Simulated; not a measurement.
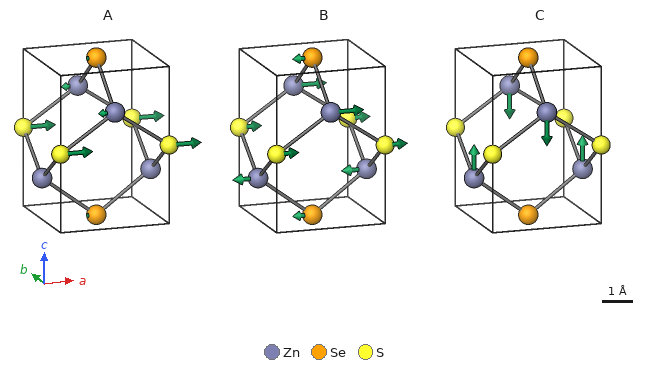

Three optical modes of crystalline Zn$_{2}$SeS (a generated structure) at the zone centre, in no order (one member of each degenerate set). The green arrows give the relative displacements of the atoms. A ball-and-stick model of the cell of the calculation, seen slightly off an axis.

Theory: DFT PBE, scalar-relativistic, plane waves, PAW. (plane-wave cutoff 420 eV; k-point mesh 8 × 8 × 6; occupations fixed; no spin polarisation)

Frequencies are those without the non-analytic (LO–TO) term.

Question: Rank the modes by frequency, softest first.

Answer: B (78 cm⁻¹), C (197 cm⁻¹), A (264 cm⁻¹). B, E: All motion is along a; it mainly bends the Se–Zn, S–Zn bonds; the kinetic energy is shared as Zn 76 %, Se 15 %, S 9 %. C, A₁: The Se and S atoms stay at rest; all motion is along c; atoms of one kind move against one another, with no net shift of their sublattice. A, E: All motion is along a; it stretches the shortest S–Zn bonds (2.38 Å); the kinetic energy is shared as S 77 %, Zn 21 %, Se 2 %.

Cost: the PBE phonon run behind this took 14 min (wall time) on one thread of Intel Xeon Platinum 8488C (Sapphire Rapids), with a peak memory of 2.1 GiB. The host was shared, so the time is rough. The program was a development build.
